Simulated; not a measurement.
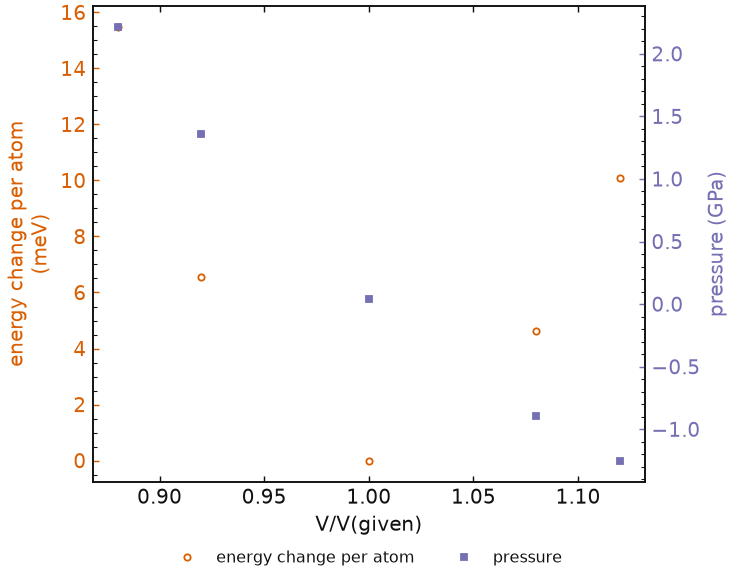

The plot gives the computed energy change per atom and pressure against V/V(given) for Li, space group P6_3/mmc (No. 194).

Structure:
```xyz
2
Lattice="3.0571 0.0000 0.0000 -1.5285 2.6475 0.0000 0.0000 0.0000 4.9868" Properties=species:S:1:pos:R:3 pbc="T T T"
Li    0.0000    1.7650    1.2467
Li    1.5285    0.8825    3.7401
```

Calculation: plane-wave DFT, scalar-relativistic PAW made under PBE with cores redone for the functional, no dispersion; the given relaxed cell is scaled uniformly, energy at zero smearing counts from the unscaled cell, pressure at the given Fermi-Dirac smearing is positive in compression. Level: PBEsol, no spin polarisation.

```json
{"setting": "wave cutoff", "value": "420 eV"}
{"setting": "smearing width", "value": "0.1 eV"}
{"setting": "k mesh", "value": "13×13×7"}
```

V(given) is 20.18 Å³/atom.

The points at V/V(given) 0.96 and 1.04 are left out of the plot. What values does the calculation give there?

```
V/V(given)  energy change per atom (meV)  pressure (GPa)
      0.96                          1.63            0.64
      1.04                          1.14           -0.46
```

Time and hardware: 7 timed runs behind this (PBEsol equation of state; inputs of 2 atoms) took 0.8 to 1.6 s of wall time each (median 1.2 s), on 2 threads of Intel Xeon Platinum 8488C (Sapphire Rapids). The hosts were shared, so the times are rough. The program was a development build.
